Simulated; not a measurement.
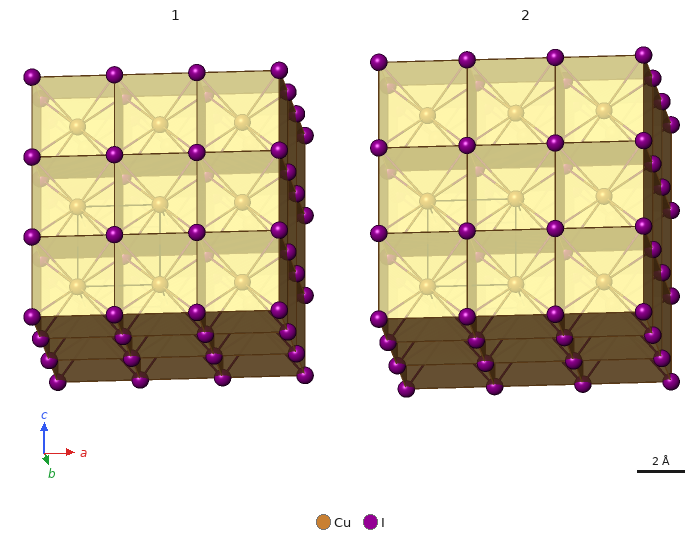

Two geometries of crystalline CuI (built on the CsCl-221 type type), drawn at one scale. One is the start of a relaxation, the other its converged end. A polyhedral model of the cell of the calculation, repeated 2 × 2 × 2 with one cell outlined, seen from a free direction.

All numbers below come from DFT, PBEsol, plane waves, PAW. Set-up: plane-wave cutoff 420 eV; k-point mesh 6 × 6 × 6; occupations fermi dirac; smearing width 0.03 eV; no spin polarisation; cell and atoms relaxed; force threshold 0.01 eV/Å; at most 120 steps.

### Which geometry has the lower energy?

Structure 1 is the relaxed one. After 4 accepted moves (5 points after the start) the energy has fallen by 0.243 eV per cell of the calculation. All forces vanish by symmetry, so only the cell relaxes. Pressure: −5.97 GPa at the start and −0.03 GPa at the end. At 1 point the geometry stayed and the basis and grid were re-selected for the new cell (energy shift of 3.3 meV per cell of the calculation at most each time). No atom moves by more than 0.005 Å relative to the cell. The volume changes by −18.6 %, with a = b = c 3.807 → 3.556 Å (−6.6 %). Near-neighbour distances that change, for instance: Cu–I 3.297 → 3.079 Å. The space group stays Pm-3m (No. 221).

Time and hardware: the PBEsol relaxation behind this (2 atoms in its input) took 4.3 s of wall time on 2 threads of Arm Neoverse V2, with a peak memory of 0.33 GiB. Launch command: `dft run input.yaml --threads 2 --pin off --max-ram 2211MiB --backend cpu --events-out ev --progress --plain --runs-dir out`. The host was shared with other jobs. The program was a development build.
